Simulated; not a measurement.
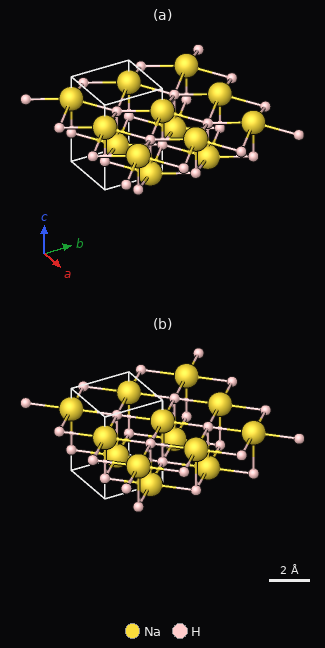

The structure of a crystal of NaH (a generated structure, set up in Pmmn) (coarse preliminary run) before (top) and after (bottom) a relaxation, at one scale.

The picture is a ball-and-stick view of the cell of the calculation, repeated 2 × 2 × 1 with one cell outlined, seen from a free direction.

Theory: DFT PBE, scalar-relativistic, plane waves, PAW. (plane-wave cutoff 420 eV; k-point mesh 6 × 6 × 4; occupations gaussian; smearing width 0.1 eV; no spin polarisation; cell and atoms relaxed; force threshold 0.04 eV/Å; at most 70 steps)

Q: What changed between the two?

A: The largest moves relative to the cell, 0.42 Å, are those of H atoms. Largest moves by element: H 0.42 Å, Na 0.05 Å. Cell: a 3.410 → 3.418 Å (+0.2 %), b 3.413 → 3.417 Å (+0.1 %), c 4.991 → 4.828 Å (−3.3 %). Volume −2.9 %. Among the contacts that change: H–Na 2.988 → 2.417 Å, H–Na 2.003 → 2.411 Å, H–Na 2.443 → 2.417 Å. Bond angles that change, for instance: H–Na–H 161.8° → 179.9°, Na–H–Na 161.8° → 179.9°, Na–H–Na 99.1° → 90.0°. The space group (tolerance 0.01 Å) goes from P4/nmm (No. 129) to Fm-3m (No. 225). The energy falls by 121 meV per atom in 3 accepted moves (4 points after the start). The largest force component goes from 1.2 to 0.0052 eV/Å. The pressure goes from 1.24 to 0.01 GPa. At 1 point the geometry stayed and the basis and grid were re-selected for the new cell (energy shift of 0.1 meV per atom at most each time). Cost: 17 s on 1 thread of Intel(R) Xeon(R) Platinum 8259CL CPU @ 2.50GHz (Skylake/Cascade Lake) (shared host), peak memory 0.39 GiB.
